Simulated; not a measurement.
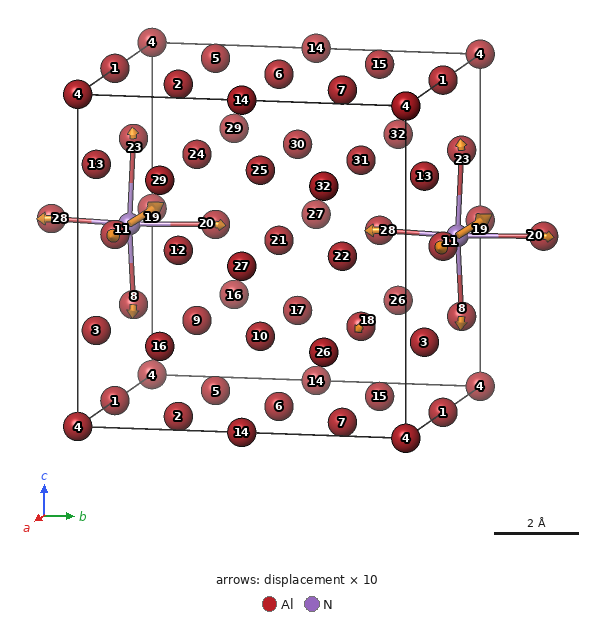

A relaxation of a defect cell of composition Al32N. The starting structure is drawn; orange arrows show the displacements, 10 times their true length.

The picture is a ball-and-stick view of the cell of the calculation, seen slightly off an axis.

It is an interstitial N in fcc Al. The run was meant to prepare an end point of a later path (interstitial hop) calculation, from a guessed geometry; whether the relaxed structure still is that end point isn't judged here.

All numbers below come from DFT LDA, scalar-relativistic, plane waves, PAW.

Input
```yaml
crystal:
  lattice:
    - [8.1, 0.0, 0.0]
    - [0.0, 8.1, 0.0]
    - [0.0, 0.0, 8.1]
  atoms:
    - { symbol: Al, position: [0.5, 0.0, 0.0] }
    - { symbol: Al, position: [0.75, 0.25, 0.0] }
    - { symbol: Al, position: [0.75, 0.0, 0.25] }
    - { symbol: Al, position: [0.0, 0.0, 0.0] }
    - { symbol: Al, position: [0.25, 0.25, 0.0] }
    - { symbol: Al, position: [0.5, 0.5, 0.0] }
    - { symbol: Al, position: [0.75, 0.75, 0.0] }
    - { symbol: Al, position: [0.25, 0.0, 0.25] }
    - { symbol: Al, position: [0.5, 0.25, 0.25] }
    - { symbol: Al, position: [0.75, 0.5, 0.25] }
    - { symbol: Al, position: [0.5, 0.0, 0.5] }
    - { symbol: Al, position: [0.75, 0.25, 0.5] }
    - { symbol: Al, position: [0.75, 0.0, 0.75] }
    - { symbol: Al, position: [0.0, 0.5, 0.0] }
    - { symbol: Al, position: [0.25, 0.75, 0.0] }
    - { symbol: Al, position: [0.0, 0.25, 0.25] }
    - { symbol: Al, position: [0.25, 0.5, 0.25] }
    - { symbol: Al, position: [0.5, 0.75, 0.25] }
    - { symbol: Al, position: [0.0, 0.0, 0.5] }
    - { symbol: Al, position: [0.25, 0.25, 0.5] }
    - { symbol: Al, position: [0.5, 0.5, 0.5] }
    - { symbol: Al, position: [0.75, 0.75, 0.5] }
    - { symbol: Al, position: [0.25, 0.0, 0.75] }
    - { symbol: Al, position: [0.5, 0.25, 0.75] }
    - { symbol: Al, position: [0.75, 0.5, 0.75] }
    - { symbol: Al, position: [0.0, 0.75, 0.25] }
    - { symbol: Al, position: [0.0, 0.5, 0.5] }
    - { symbol: Al, position: [0.25, 0.75, 0.5] }
    - { symbol: Al, position: [0.0, 0.25, 0.75] }
    - { symbol: Al, position: [0.25, 0.5, 0.75] }
    - { symbol: Al, position: [0.5, 0.75, 0.75] }
    - { symbol: Al, position: [0.0, 0.75, 0.75] }
    - { symbol: "N", position: [0.2602119, -0.0101926, 0.4938337] }
basis:
  ecutwfc: 420.0
kpoints:
  mp_grid: { grid: [3, 3, 3] }
hamiltonian:
  xc: lda
scf:
  occupations: { method: gaussian, width: 0.15 }
  lower_state_search: "off"
relax:
  f_tol: 0.03
  max_steps: 60
  adjacent_minimum: "off"
```

Launched with:
```bash
dft run input.yaml --threads 4 --pin off --max-ram 10240MiB --backend cpu --events-out ev --progress --plain --runs-dir out
```

### Which element moves most?

Nitrogen: up to 0.11 Å, against 0.04 Å for aluminium.

### What did the optimiser do to the structure, and how much energy did it gain?

N33 moves most: 0.11 Å along [−2 2 1]. Largest moves by element: N 0.11 Å, Al 0.04 Å. The lattice vectors keep their values. Near-neighbour distances that change, for instance: Al11–N33 1.945 → 2.052 Å, Al8–N33 1.979 → 2.056 Å, Al19–N33 2.110 → 2.064 Å, Al23–N33 2.078 → 2.060 Å. Among the angles between lasting bonds that change: Al8–N33–Al23 173.4° → 179.3°, Al11–N33–Al19 174.5° → 179.5°, Al11–N33–Al28 94.8° → 90.5°. Over 3 geometry steps the energy falls by 82.4 meV per cell of the calculation. The largest force component goes from 0.67 to 0.0078 eV/Å.

Limits of the set-up: the cell has an odd number of electrons but was run without spin polarisation; the periodic images lie only 8.1 Å apart, so the values are limited by the cell's size.

The LDA relaxation behind this (33 atoms in its input) needed 27 s (wall time) on 4 threads of Intel Xeon Platinum 8488C (Sapphire Rapids), with a peak memory of 1.4 GiB. The host was shared, so the time is rough. The program was a development build.
